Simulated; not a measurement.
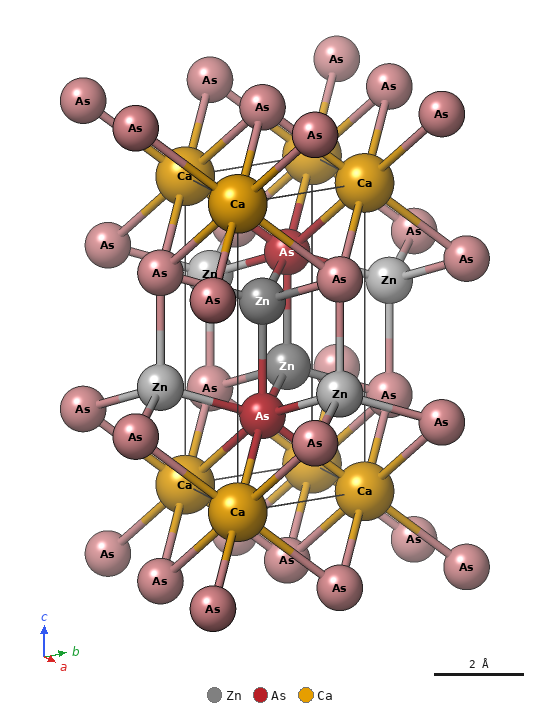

Ball-and-stick model, viewed slightly off an axis. The conventional unit cell is outlined; an atom on or near a face, edge or corner is repeated at each equivalent position. Atoms outside the box are added where they are bonded to one inside, in fainter colours. Cell: a = 4.19 Å, b = 4.19 Å, c = 7.09 Å, α = 90.00°, β = 90.00°, γ = 120.00°.

Provenance: a generated cell, made by putting these elements into a known structure type (the compound may or may not exist in this form); not relaxed. It was run through an electronic-structure code as a DFT input.

**What does the picture show?**

Chemical formula CaZn$_{2}$As$_{2}$. It belongs to space group P-3m1 (No. 164) and has a primitive hexagonal lattice. The structure is of the kind named CaAl₂Si₂ type. Atoms per cell: 5 (1 Ca, 2 Zn, 2 As). Zn is linked to four As in a tetrahedral arrangement at about 2.5 to 2.6 Å. Each As atom has four Zn and three Ca (about 2.5 to 2.6 Å to Zn, 3.0 Å to Ca) around it. Each Ca atom is coordinated by six As in an octahedral arrangement at about 3.0 Å. With all bonds counted the structure is a three-dimensional framework. Leaving out the bonds to Ca, what remains is ZnAs layers parallel to (001).

Calculation details: DFT, PAW plane waves, PBEsol; a 420 eV plane-wave basis, k-points about 0.25 Å⁻¹ apart, cold smearing of 0.048 eV, no spin polarisation.

**Is the electronic structure metallic or gapped?**

A semiconductor at this level, with a gap of 0.33 eV on the k-mesh.

**What charge does Bader's analysis assign to each element?**

Ca +1.38 e; Zn +0.46 e; As -1.16 e.

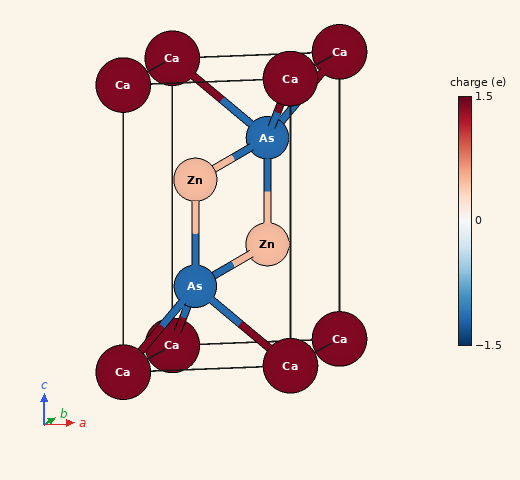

The atoms coloured by those charges. The run's cell of 5 atoms is drawn, so axes and origin can differ from the first picture.

**Are forces and stress small enough to call this relaxed?**

No. The largest force is 0.04 eV/Å, on As. The pressure is -3.5 GPa, so the cell would contract.

Run time: the run behind this (5 atoms in its input) took 52 s of wall time on one thread (processor not recorded). The command was `dft run input.yaml --threads 1 --pin off --max-ram 2560MiB --backend cpu --events-out ev --progress --plain --runs-dir out`. The program was a development build.
